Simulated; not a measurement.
CoGe

The calculation's input:

```
crystal:
  lattice:
    - [1.4863318264, 1.4863318264, 3.4596401934]
    - [1.4863318264, 3.4596401934, 1.4863318264]
    - [3.4596401934, 1.4863318264, 1.4863318264]
  atoms:
    - { symbol: Co, position: [0.0, 0.0, 0.0], spin: 2.0 }
    - { symbol: Ge, position: [0.5, 0.5, 0.5] }
basis:
  ecutwfc: 500
kpoints:
  mp_grid: { grid: [18, 18, 18] }
hamiltonian:
  xc: r2scan
scf:
  occupations: { method: gaussian, width: 0.1 }
  lower_state_search: "off"
output:
  forces: true
  stress: true
  eigenvalues: true
  populations: true
  write_density: true
  write_potential: true
  elf: true
  volumetric_format: npy
magnetization:
  spin_polarized: true
```

Run with:

```sh
dft run input.yaml --threads 1 --pin off --max-ram 2560MiB --backend cpu --events-out ev --progress --plain --runs-dir out
```

Below, planes, directions and counts refer to the conventional cell (a = 2.79 Å, b = 2.79 Å, c = 11.14 Å, α = 90.00°, β = 90.00°, γ = 120.00°).

Space group R-3m; started from the CuPt (L1_1) prototype, which need not be the ambient phase; spin-polarised.

Level of theory: DFT r2SCAN, scalar-relativistic, plane waves, PAW.

The density is the valence pseudo-density of a PAW calculation; it isn't the true density close to the nuclei.

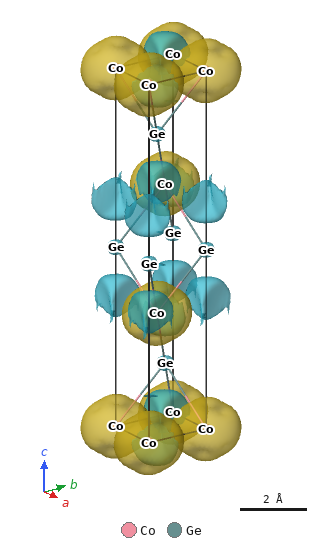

Figure 1. Isosurfaces of the spin density (up minus down) at +0.01 (yellow) and −0.01 e/Å³ (cyan), seen slightly off an axis. Sticks mark near contacts.

### Describe the spin distribution.

The largest spin moments sit on Co: +0.9 μB (×3) in one cell of 6 atoms: parallel main moments, as the calculation's own cell holds one site of this kind. The cell of the calculation (2 atoms) carries 0.8 μB of net spin moment.

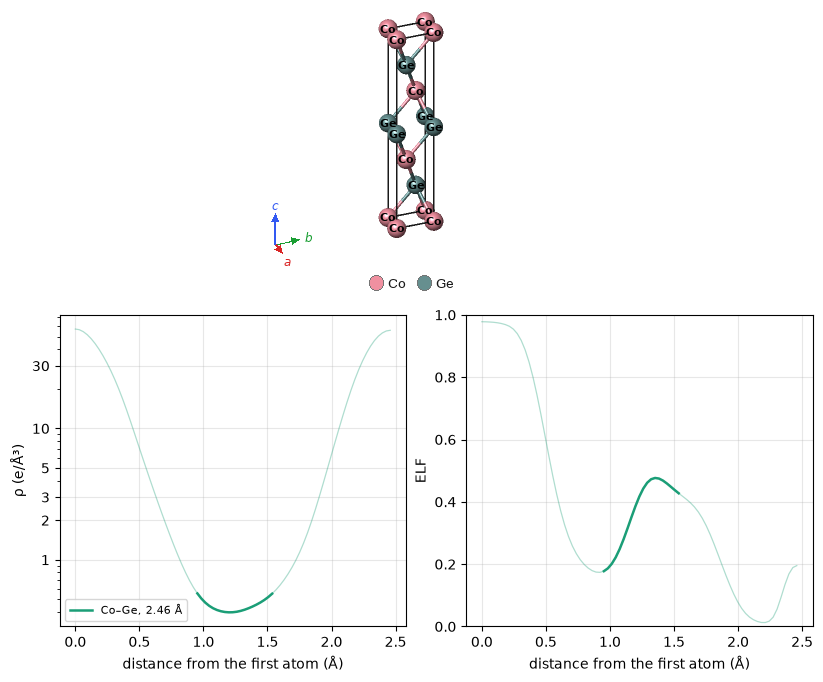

Figure 2. Valence charge density (pseudo) and ELF along straight lines between neighbouring atoms. Thin, pale parts lie inside the atomic spheres. The structure is drawn too.

### What can be read from the curves?

Co–Ge (2.46 Å): the density is about 0.4 e/Å³ at the midpoint; the ELF is about 0.40 at the midpoint.

### Does the calculation make it a metal, or give it a gap?

It is metallic or semimetallic at this level of theory: no gap opens.

Timing: a run of the r2SCAN single point behind this (2 atoms in its input) took 3.2 min of wall time on one thread of Arm Neoverse V2, with a peak memory of 0.89 GiB. The host was shared, so the time is rough. The program was a development build.
